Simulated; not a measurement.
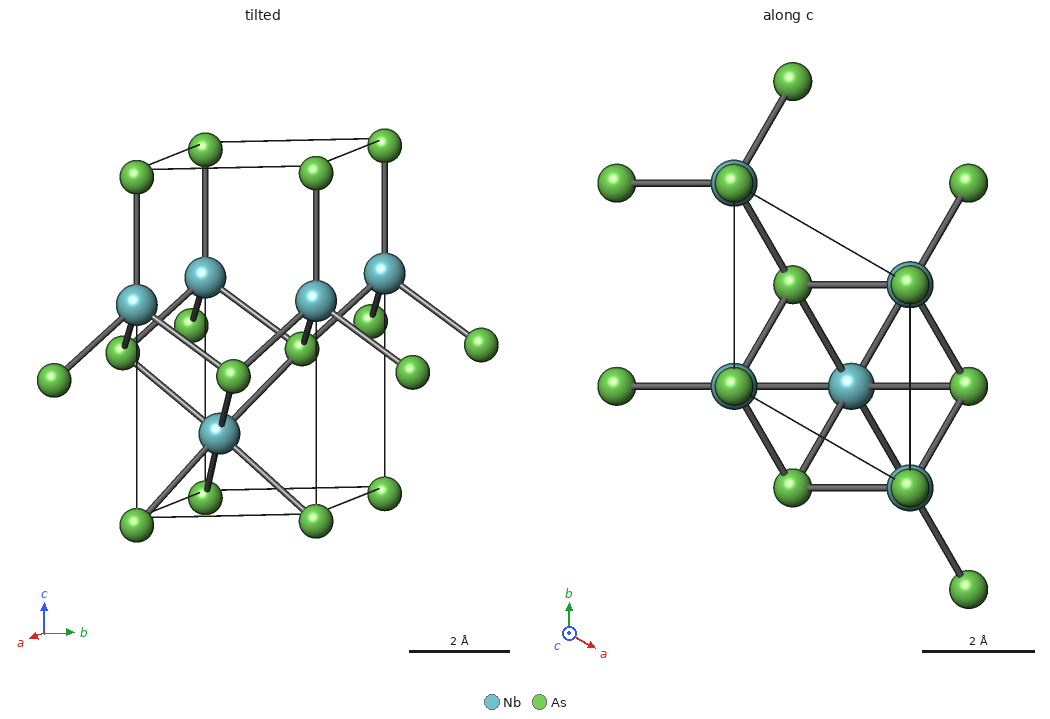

Shown here is a ball-and-stick view of the crystal, taken slightly off an axis and along the c axis. The wireframe shows the conventional unit cell. A few atoms beyond the faces are included. Cell: a = 3.64 Å, b = 3.64 Å, c = 7.10 Å, α = 90.00°, β = 90.00°, γ = 120.00°.

The structure comes from a structure type filled with these elements by a generator (whether the compound takes this form wasn't checked). Earlier steps of the study, as a rule a relaxation of our own, may have changed the cell and positions, so they can lie some per cent off the listed ones. An electronic-structure calculation with the program was run on it.

Characterise what is shown.

Answer. The material is NbAs. It takes space group P3m1 (No. 156) on a primitive hexagonal lattice. Content of the cell: 2 Nb, 2 As (Z = 2). Nb takes two kinds of site: 1c with six As in an octahedral arrangement at about 2.6 to 2.7 Å; 1a with four As at about 2.5 to 2.6 Å. As takes two kinds of site: 1a with four Nb at about 2.6 to 2.7 Å; 1b with six Nb in an octahedral arrangement at about 2.5 to 2.6 Å. Some metal-metal contacts may not be counted. The bonds build a three-dimensional framework.

The numbers come from an electronic-structure code, DFT PBE, scalar-relativistic, plane waves, PAW, using plane waves up to 420 eV, a 12×12×8 k-point grid, Gaussian smearing of 0.1 eV, no spin polarisation.

What is the band gap, if any?

Answer. No gap: in this calculation bands cross the Fermi level.

What are the atomic charges by Bader's partition?

Answer. Nb +0.98 to +1.17 e; As -1.32 to -0.84 e.

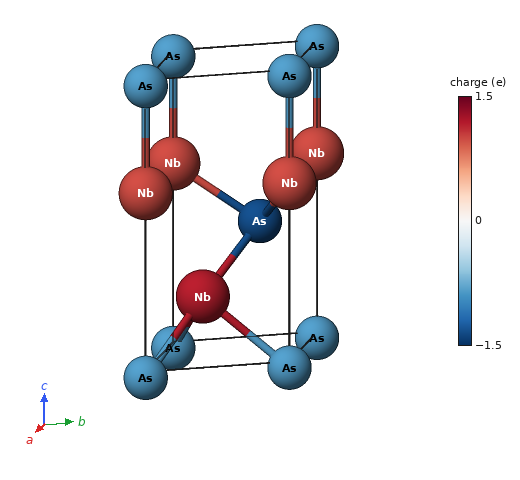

The atoms coloured by those charges. The run's cell of 4 atoms is drawn.

Do the forces and the stress vanish for this geometry?

Answer. Yes. The largest force is 0.01 eV/Å. The pressure is 0.0 GPa, close to zero.

The PBE single point behind this (4 atoms in its input) took 4.5 min of wall time on one thread of Intel Xeon at 2.5 GHz (Skylake/Cascade Lake), with a peak memory of 0.73 GiB. Command: `dft run input.yaml --threads 1 --pin off --max-ram 2560MiB --backend cpu --events-out ev --progress --plain --runs-dir out`. The host was shared with other jobs. The program was a development build.
